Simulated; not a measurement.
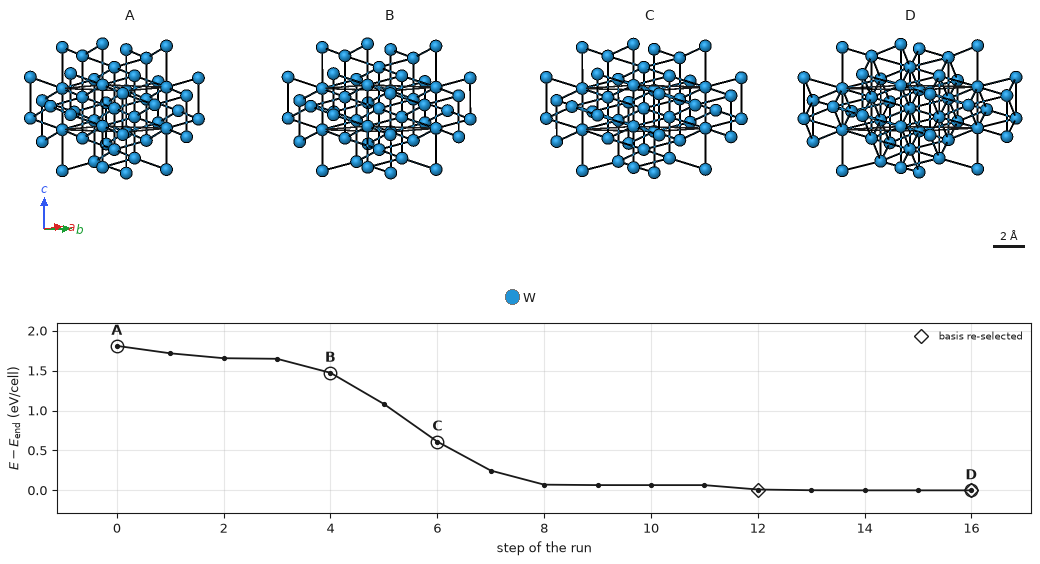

Frames of a relaxation of crystalline W (a generated structure, set up in I4_1/amd), marked on the history of the run. A ball-and-stick model of the conventional cell (2 times the calculation's cell), seen from a free direction. Lengths and directions refer to the drawn axes.

Phase: beta-Sn type.

All numbers below come from DFT, RPBE, plane waves (420 eV) with PAW, scalar-relativistic. Settings: plane-wave cutoff 420 eV; k-point mesh 13 × 13 × 9; occupations fermi dirac; smearing width 0.1 eV; no spin polarisation; cell and atoms relaxed; force threshold 0.01 eV/Å; at most 60 steps.

Question: What happens along the run?

Answer: No atom moves by more than 0.005 Å relative to the cell. The volume changes by +0.3 %, with a = b 4.958 → 5.299 Å (+6.9 %), c unchanged at 2.707 Å, γ 90.0° → 61.4°. Near-neighbour distances that change, for instance: W–W 3.758 → 3.026 Å, W–W 2.570 → 2.734 Å, W–W 3.205 → 3.338 Å. New near contacts form: W–W (3.76 → 3.03 Å). Bond angles that change, for instance: W–W–W 94.0° → 67.2°, W–W–W 94.0° → 120.6°. The space group (tolerance 0.01 Å) goes from I4_1/amd (No. 141) to Fddd (No. 70). After 14 accepted moves (16 points after the start) the energy has fallen by 1.810 eV per cell of the calculation. The largest force component goes from 0.00044 to under 0.0001 eV/Å. Pressure: 18.53 GPa at the start and 0.00 GPa at the end. The SCF was repeated twice at an unchanged geometry on a basis and grid sized afresh for the cell, which shifted the energy by 55.0 meV per cell of the calculation at most. Energy changes below include the shifts from bases selected anew. From step 0 to 4: volume +6.5 %, energy −0.338 eV per cell of the calculation. From step 4 to 6: volume −2.9 %, energy −0.862 eV per cell of the calculation. From step 6 to 16: volume −3.0 %, energy −0.611 eV per cell of the calculation.

```json
{"step": "0", "E − E(0), meV/atom": "0.00", "largest force component, eV/Å": "0.0004", "pressure, GPa": "18.53", "volume, Å³/atom": "16.640", "note": ""}
{"step": "1", "E − E(0), meV/atom": "-46.63", "largest force component, eV/Å": "0.0028", "pressure, GPa": "-9.97", "volume, Å³/atom": "18.786", "note": ""}
{"step": "2", "E − E(0), meV/atom": "-77.31", "largest force component, eV/Å": "0.0032", "pressure, GPa": "-1.46", "volume, Å³/atom": "17.993", "note": ""}
{"step": "3", "E − E(0), meV/atom": "-81.04", "largest force component, eV/Å": "0.0050", "pressure, GPa": "0.39", "volume, Å³/atom": "17.841", "note": ""}
{"step": "4", "E − E(0), meV/atom": "-168.80", "largest force component, eV/Å": "0.0101", "pressure, GPa": "0.67", "volume, Å³/atom": "17.714", "note": ""}
{"step": "5", "E − E(0), meV/atom": "-364.11", "largest force component, eV/Å": "0.0127", "pressure, GPa": "0.08", "volume, Å³/atom": "17.502", "note": ""}
{"step": "6", "E − E(0), meV/atom": "-599.84", "largest force component, eV/Å": "0.0009", "pressure, GPa": "-0.37", "volume, Å³/atom": "17.196", "note": ""}
{"step": "7", "E − E(0), meV/atom": "-781.21", "largest force component, eV/Å": "0.0023", "pressure, GPa": "2.33", "volume, Å³/atom": "16.735", "note": ""}
{"step": "8", "E − E(0), meV/atom": "-869.50", "largest force component, eV/Å": "0.0000", "pressure, GPa": "1.37", "volume, Å³/atom": "16.539", "note": ""}
{"step": "9", "E − E(0), meV/atom": "-872.32", "largest force component, eV/Å": "0.0026", "pressure, GPa": "-0.14", "volume, Å³/atom": "16.585", "note": ""}
{"step": "10", "E − E(0), meV/atom": "-872.41", "largest force component, eV/Å": "0.0010", "pressure, GPa": "0.01", "volume, Å³/atom": "16.577", "note": ""}
{"step": "11", "E − E(0), meV/atom": "-872.41", "largest force component, eV/Å": "0.0002", "pressure, GPa": "-0.01", "volume, Å³/atom": "16.578", "note": ""}
{"step": "12", "E − E(0), meV/atom": "-899.89", "largest force component, eV/Å": "0.0003", "pressure, GPa": "2.27", "volume, Å³/atom": "16.578", "note": "same geometry, new basis"}
{"step": "13", "E − E(0), meV/atom": "-904.46", "largest force component, eV/Å": "0.0244", "pressure, GPa": "0.68", "volume, Å³/atom": "16.653", "note": ""}
{"step": "14", "E − E(0), meV/atom": "-905.14", "largest force component, eV/Å": "0.0009", "pressure, GPa": "-0.05", "volume, Å³/atom": "16.690", "note": ""}
{"step": "15", "E − E(0), meV/atom": "-905.15", "largest force component, eV/Å": "0.0000", "pressure, GPa": "0.00", "volume, Å³/atom": "16.687", "note": ""}
{"step": "16", "E − E(0), meV/atom": "-905.20", "largest force component, eV/Å": "0.0000", "pressure, GPa": "0.00", "volume, Å³/atom": "16.687", "note": "same geometry, new basis"}
```

Cost: the RPBE relaxation behind this (2 atoms in its input) took 1.7 min of wall time on 2 threads of Intel Xeon Platinum 8259CL (Skylake/Cascade Lake). The host was shared, and the program was a development build.
